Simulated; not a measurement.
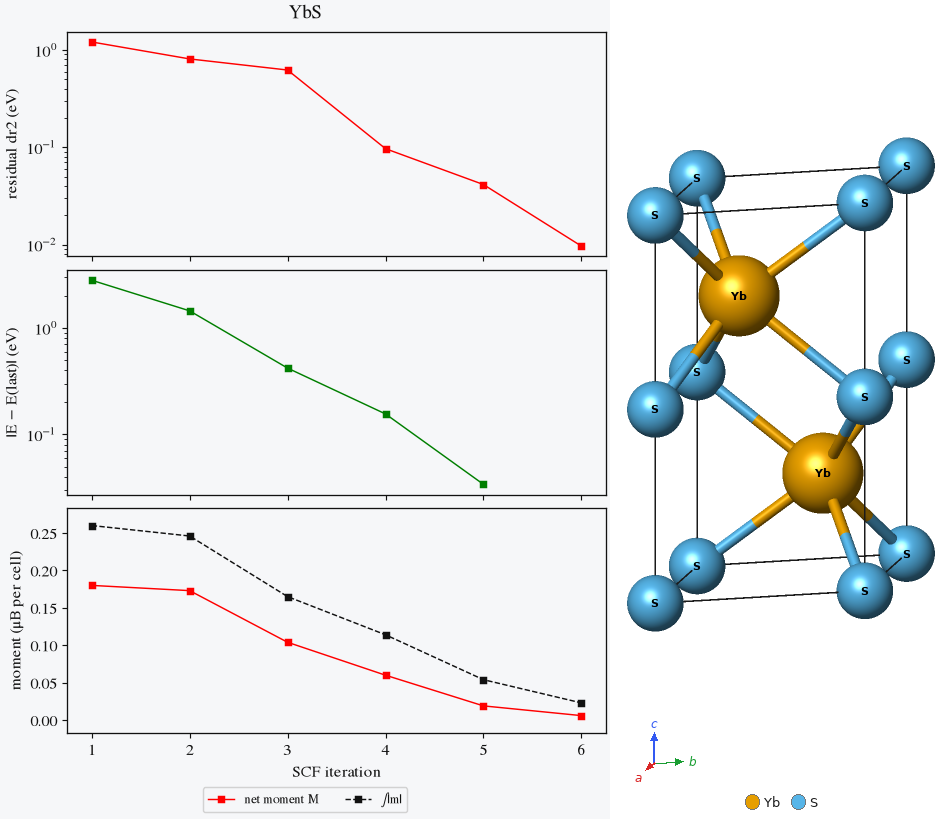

Beside the plot: the structure in its conventional cell.

The plot shows the SCF iterations of a calculation: density residual dr2, distance of the Harris–Foulkes energy from its last value, magnetic moments. dr2 is the charge part; the magnetisation has a residual of its own.

YbS (4 atoms in the cell), run with an electronic-structure code.

```
crystal:
  lattice:
    - [3.863876978189, 0.0, 0.0]
    - [-1.931938489095, 3.34621562021, 0.0]
    - [0.0, 0.0, 6.8583495169]
  atoms:
    - { symbol: Yb, position: [0.3333333333333, 0.6666666666667, 0.25], spin: 0.2 }
    - { symbol: Yb, position: [0.6666666666667, 0.3333333333333, 0.75], spin: 0.2 }
    - { symbol: S, position: [0.0, 0.0, 0.0], spin: 0.2 }
    - { symbol: S, position: [0.0, 0.0, 0.5], spin: 0.2 }
  symmetry: { detect: false }
basis:
  ecutwfc: 420
  ecutrho_ratio: 4
kpoints:
  mp_grid: { grid: [10, 10, 6] }
hamiltonian:
  xc: pbe
scf:
  occupations: { method: gaussian, width: 0.05 }
output:
  forces: true
  stress: true
  write_density: true
  write_potential: true
  elf: true
  volumetric_format: npy
magnetization:
  spin_polarized: true
```

Run as:
```bash
dft run input.yaml --threads 2 --pin off --max-ram 2662MiB --backend cpu --events-out ev --progress --plain --runs-dir out
```

Question: Did the calculation converge?

Answer: It was still iterating, at step 6, when the time limit ended it. The residual is still falling at the last step (down to 0.01).

Question: How do the moments develop?

Answer: The net moment goes from 0.18 to 0.01 μB per cell, though in an unconverged run this needn't be final.

Time and hardware: the run behind this (4 atoms in its input) was stopped at its time limit after 66 s of wall time on 2 threads of Arm Neoverse V2, with a peak memory of 1.4 GiB. The host was shared, so the time is rough. The program was a development build.
